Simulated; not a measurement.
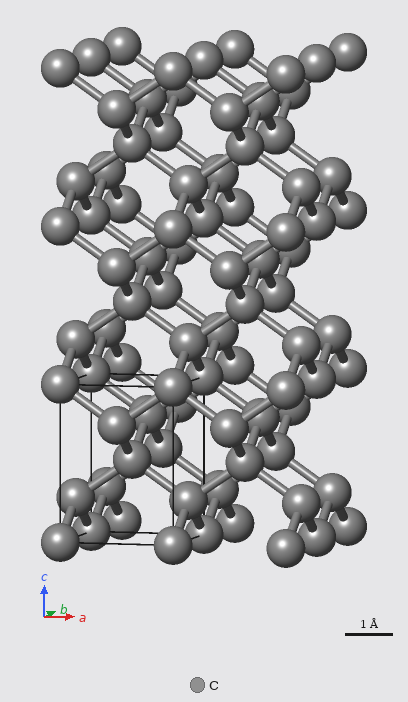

Fig. 1: The input geometry (ball-and-stick view of the cell 2 times as large as that of the calculation, set on its symmetry axes, repeated 2 × 2 × 3, seen at an oblique angle).

## Run report: C, band-structure calculation

The run: band-structure calculation of C (I4₁/amd, 2 atoms in the cell). Method and program: DFT, r2SCAN, plane waves, PAW, no spin polarisation.

The structure was built on a prototype by a generator. The geometry comes from this level: r2SCAN (a point of a series of strains). It belongs to a series of runs on one base structure; here: uniaxial_z strain -4.0%.

## Input
```yaml
crystal:
  lattice:
    - [0.0, 1.7801241426, 1.7092752017]
    - [1.7801241426, 0.0, 1.7092752017]
    - [1.7801241426, 1.7801241426, 0.0]
  atoms:
    - { symbol: C, position: [0.0, 0.0, 0.0] }
    - { symbol: C, position: [0.25, 0.25, 0.25] }
kpoints:
  mp_grid: { grid: [12, 12, 12] }
  band_path:
    path:
      - [0.0, 0.0, 0.0]
      - [0.5, 0.0, 0.5]
      - [0.625, 0.25, 0.625]
      - [0.375, 0.375, 0.75]
      - [0.5, 0.5, 0.5]
      - [0.5, 0.25, 0.75]
      - [0.35, 0.0, 0.35]
    npoints: 1
hamiltonian:
  xc: r2scan
scf:
  occupations: { method: fixed }
  n_extra_bands: 4
output:
  forces: true
  stress: true
  eigenvalues: true
  write_density: true
  write_potential: true
  elf: true
  volumetric_format: npy
```

Hardware: 4 threads of an x86-64 CPU, shared host.

Launch command:
```bash
dft run input.yaml --threads 4 --pin off --max-ram 3686MiB --backend cpu --events-out ev --progress --plain --runs-dir out
```

## Output
```
scf.n_extra_bands = 4 over 4 filled bands (N_el = 8.0): the run solves 8 bands
Engine: dft, x86_64-unknown-linux-gnu
Pseudopotentials: kind: paw
Pseudopotential: C, paw, valence charge 4, recommended cutoff 500 eV (meta_gga), C.paw
Functional definition: r2SCAN
  parameter k0 = 0.174
  parameter k1 = 0.065
  parameter a1 = 4.9479
  exchange = r2scan_x(k0 = k0, k1 = k1, a1 = a1)
  correlation = r2scan_c
Crystal: 2 atoms, lattice volume = 10.833 Å³
Basis set: ecut = 500 eV, 275 PW (Γ), exchange–correlation on 72×72×80 points (64 copies of the dense FFT grid, shifted against one another)
Bands: 8, of which v1, the nominal top of the filled ones, is band 4 counted from 1 (3 counted from 0)
Symmetry: 16 space group operations
Space group: I41/amd (ITA 141), of the structure as read, at distance tolerance 2.2e-5 Å
k-points: 163 of 1728
Non-local potential: C, projectors of the file, l = 0: 2, l = 1: 2, l = 2: 1
PAW form: soft (Blöchl's): semilocal exchange-correlation on the pseudo side does not see the compensation charge
PAW frozen core: C, regenerated for the run's functional (the file was generated under x = pbe(κ = 0.804, μ = 0.2195149727645171), c = pbe(β = 0.06672455060314922))
PAW one-centre angular grid: C, 302 points (default); XC on 239 of its mesh's 2573 points in the sphere
Initial density: superposition of atomic densities (neutral atoms: chi_scale 0, normalization atom), corrected by the library's trained network
Initial wavefunctions: pseudopotential atomic-orbital guess
Functional: x = r2scan, c = r2scan; τ floored in thin density (d = 2e-4 eV/Å³)
SCF iter   1: F=—  HF=-502.987197 eV  |F-HF|=—  |Δ(HF+E_count)|=         —  Δρ=9.07e-3  dr2=2.56e-3  dr2_τ=4.35e-1  ethr=1.77e-3  ⟨swp⟩=4.1  Hψ=7921  notcnv=0  defer=247
preconditioner: auto → none  [insulator: Δε(μ)=3.322 eV  Ē_g=21.473 eV  n_scr=0 (ndim 8)  ℏωp=31.9 eV  f_vac=0.000  ε∞_Penn≈3.2]
SCF iter   2: F=—  HF=-503.047192 eV  |F-HF|=—  |Δ(HF+E_count)|=   6.00e-2  Δρ=5.72e-3  dr2=9.87e-4  dr2_τ=6.43e-5  ethr=3.20e-5  ⟨swp⟩=2.7  Hψ=3760  notcnv=0  defer=320
SCF iter   3: F=—  HF=-503.047235 eV  |F-HF|=—  |Δ(HF+E_count)|=   4.32e-5  Δρ=1.59e-3  dr2=8.23e-5  dr2_τ=1.47e-5  ethr=1.23e-5  ⟨swp⟩=3.0  Hψ=2237  notcnv=0  defer=323
SCF iter   4: F=—  HF=-503.047260 eV  |F-HF|=—  |Δ(HF+E_count)|=   2.50e-5  Δρ=2.58e-4  dr2=2.09e-6  dr2_τ=1.57e-7  ethr=1.03e-6  ⟨swp⟩=2.0  Hψ=1813  notcnv=0  defer=45
iter 5 did not close the SCF: its close was put off for the readings that it lacked (scf_convergence_deferred on its scf_iter line)
SCF iter   5: F=-503.047262 eV  HF=-503.047262 eV  |F-HF|=5.01e-8  |Δ(HF+E_count)|=   1.30e-6  Δρ=5.48e-5  dr2=9.73e-8  dr2_τ=1.16e-8  ethr=2.61e-8  ⟨swp⟩=2.0  Hψ=1887  notcnv=0  defer=56
SCF iter   6: F=-503.047262 eV  HF=-503.047262 eV  |F-HF|=6.43e-11  |Δ(HF+E_count)|=   5.72e-8  Δρ=1.64e-6  dr2=8.14e-11  dr2_τ=1.34e-11  ethr=1.22e-9  ⟨swp⟩=7.4  Hψ=8925  notcnv=0
SCF 1 converged in 6 iterations: F = -503.047262 eV  dr2 = 8.14e-11
  greatest PAW one-centre occupation: 0.666 electrons in one spin orbital (limit 2), on the C atom at site 1 (counted from 0), in its partial waves of l = 0
```

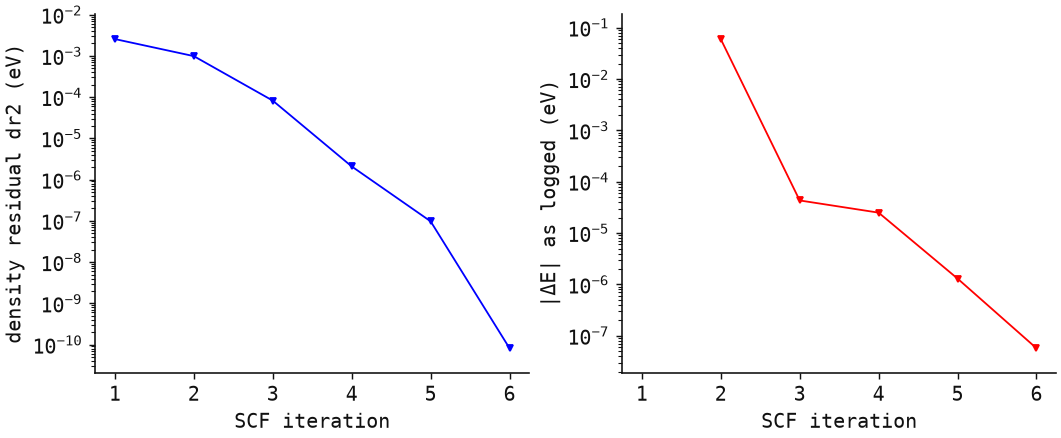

Fig. 2: Convergence of the self-consistent field: density residual dr2 and size of the energy change against the SCF iteration. The residual falls at every step.

```
NSCF: frozen V_eff on 7 k-points
SCF converged after 6 iterations
Free energy (F): -503.047262 eV
Harris-Foulkes:  -503.047262 eV  (|F-HF|=6.43e-11)
Internal energy: -503.047262 eV  (E = F + TS)
E sigma→0 (E₀):  -503.047262 eV
Fermi energy:    14.561773 eV
--- Per-component energies (eV) ---
  E_band       = 34.744756
  E_kinetic    = 187.426997
  E_local      = -117.684905  (includes V_loc(G=0)·N_el)
  E_nonlocal   = 53.116244
  E_hartree    = 26.007260
  E_xc         = -96.709332
  E_vxc        = -133.686803  (∫ρ·V_xc dr)
  E_paw        = -201.717788  (= ΣΔE_a)
  E_vpaw       = -13.490294  (= ΣTr[D̂ρ^β])
  E_aug_tail   = 0.000009  (compensation charges beyond the density's cutoff)
  E_vtau       = 7.049026  (kinetic-family band-sum trace: ∫τ·v_τ [+ j·A + Jᵃ·Aᵃ] dr)
  E_ewald      = -353.436200
  E_core_change = -0.049547  (= ΣΔE_core)
  E_smearing   = -0.000000  (= −TS)
  E_closure    = 0.000000  (closes the sum)
  Σ components = -503.047262   (vs F -503.047262, Δ=0.00e0)
--- Forces (eV/Å), atoms counted from 1 ---
  atom   1  C      0.00000000     0.00000000     0.00000000
  atom   2  C      0.00000000     0.00000000     0.00000000
  max |Σ_I F_I| component: 3.47e-18 eV/Å
--- Stress (GPa, compression-positive) ---
        6.342584       0.000000       0.000000
        0.000000       6.342584       0.000000
        0.000000      -0.000000      46.638892
  P = ⅓ Tr σ = 19.7747 GPa (197.747 kbar)
--- Band table (eV; the first three rows and the last of 163) ---
  k-point 0: bands = ["-9.1793", "13.9278", "13.9278", "14.5618", "19.7987", "20.3523", "20.3523", "29.0027"]
  k-point 1: bands = ["-8.9720", "12.7339", "13.5570", "14.0528", "20.3103", "20.8097", "21.1332", "29.1755"]
  k-point 2: bands = ["-8.3527", "10.0050", "12.7464", "13.2693", "21.3071", "21.7765", "22.4279", "29.6676"]
  k-point 162: bands = ["0.6898", "0.6898", "6.7764", "6.7764", "18.5885", "18.5885", "32.9241", "32.9241"]
```

## File bands.tsv
```
# k_distance	band_0	band_1	band_2	band_3	band_4	band_5	band_6	band_7
# fermi_ev = 14.561773
# lock_threshold_ev = 1e-6
# [0, 0, 0] at k_distance = 0.000000
# [0.5, 0, 0.5] at k_distance = 1.764817
# [0.625, 0.25, 0.625] at k_distance = 2.401836
# [0.375, 0.375, 0.75] at k_distance = 3.490155
# [0.5, 0.5, 0.5] at k_distance = 4.600945
# [0.5, 0.25, 0.75] at k_distance = 5.874984
# [0.35, 0, 0.35] at k_distance = 6.904040
# levels_relative_to = fermi_ev
# free_energy_ev = -503.047262
# largest_residual_norms_ev = 1.131e-4 3.147e-4 6.043e-4 5.047e-4 1.244e-3 7.771e-4 8.389e-4 1.256e-3
0.000000	-23.741048	-0.633976	-0.633976	0.000000	5.236936	5.790498	5.790498	14.440974
1.764817	-14.554289	-14.554289	-7.132070	-7.132070	5.061245	5.061245	18.053288	18.053289
2.401836	-14.621312	-13.413357	-10.619531	-6.111356	6.061943	11.690154	15.193066	16.724744
3.490155	-14.500315	-12.806221	-10.506326	-6.773000	5.009758	10.422303	15.482897	16.989548
4.600945	-17.516543	-14.976279	-3.900872	-3.132915	8.275553	8.492897	9.960964	16.753010
5.874984	-13.440468	-13.440468	-9.479142	-9.479142	10.650682	10.650682	12.866480	12.866480
6.904040	-19.095979	-9.153475	-6.336980	-6.213932	4.400667	7.669458	14.849859	16.107242
```

## File v_z.tsv
```
# z_ang	v_es[eV]	v_tot[eV]
# format = dft-planar-average/11
# xc	r2scan
# density_cutoff_ev	2000
# datasets	C=:simpson_from_first_knot:soft:shift=0
# lattice	0.000000000	1.780124143	1.709275202
# lattice	1.780124143	0.000000000	1.709275202
# lattice	1.780124143	1.780124143	0.000000000
# sites	2
# site	6	0.000000000	0.000000000	0.000000000
# site	6	0.890062071	0.890062071	0.854637601
0.000000	-4.585980e0	-2.115418e1
0.125874	-6.326611e0	-2.352195e1
0.251748	-7.206499e0	-2.467566e1
0.377621	-7.206499e0	-2.467566e1
0.503495	-6.326611e0	-2.352195e1
0.629369	-4.585980e0	-2.115418e1
0.755243	-2.187477e0	-1.789557e1
0.881116	5.523401e-1	-1.427791e1
1.006990	3.472568e0	-1.047904e1
1.132864	6.432494e0	-6.579907e0
1.258738	9.097253e0	-3.055048e0
1.384612	1.105319e1	-5.497834e-1
1.510485	1.201044e1	6.167843e-1
1.636359	1.201044e1	6.167843e-1
1.762233	1.105319e1	-5.497834e-1
1.888107	9.097253e0	-3.055048e0
2.013981	6.432494e0	-6.579907e0
2.139854	3.472568e0	-1.047904e1
2.265728	5.523401e-1	-1.427791e1
2.391602	-2.187477e0	-1.789557e1
```

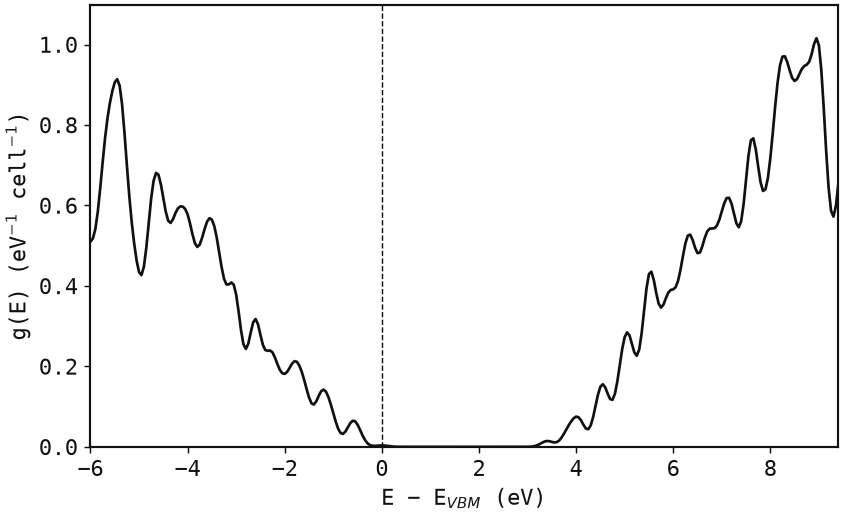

Fig. 3: Density of states (the curve is built from the levels of the k mesh with Gaussians 0.3 eV wide, which also blur the band edges), with energies from the valence-band top. There is a gap of 3.39 eV on the k-point mesh. Small ripples come from the finite k-point mesh.

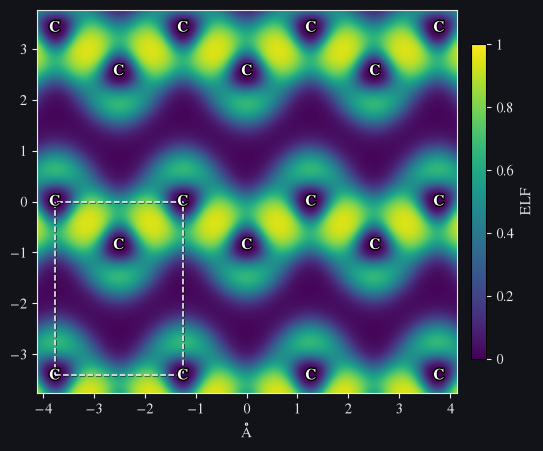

Fig. 4: Electron localisation function on the (010) plane of the conventional cell. The plane passes through C nuclei. The plotted fields are those of the smooth pseudo-waves, so they aren't physical inside the PAW spheres.

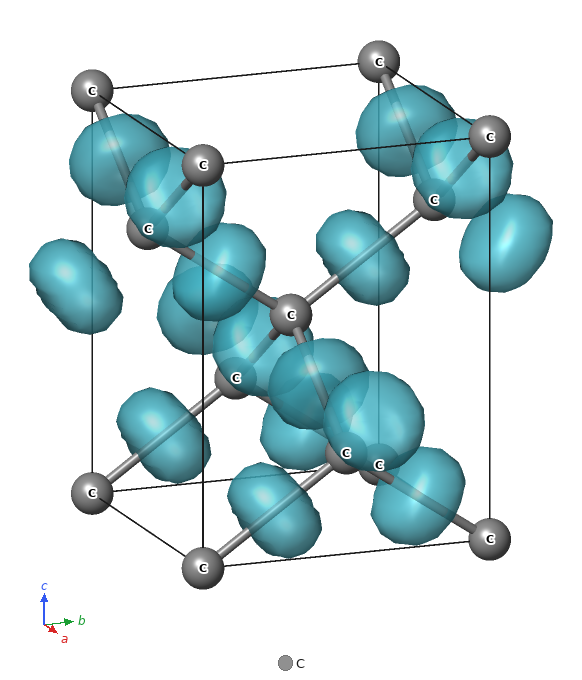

Fig. 5: Isosurface of the ELF at 0.8 (cyan), seen slightly off an axis. Only the valence region is drawn (cores and ρ < 0.01 e/Å³ removed). Sticks mark near contacts. The outline is the cell set on symmetry axes.

## Key numbers

```tsv
quantity	value
outcome	converged
space group (tolerance 0.01 Å)	I4₁/amd (141)
electrons treated	8
free energy	−503.0473 eV
Fermi energy	14.562 eV
gap on the k-point mesh	3.39 eV
pressure	19.77 GPa
largest force (length of the vector)	under 0.001 eV/Å
wall time	0.58 s (CPU time 1.7 s)
peak memory	0.41 GiB
```
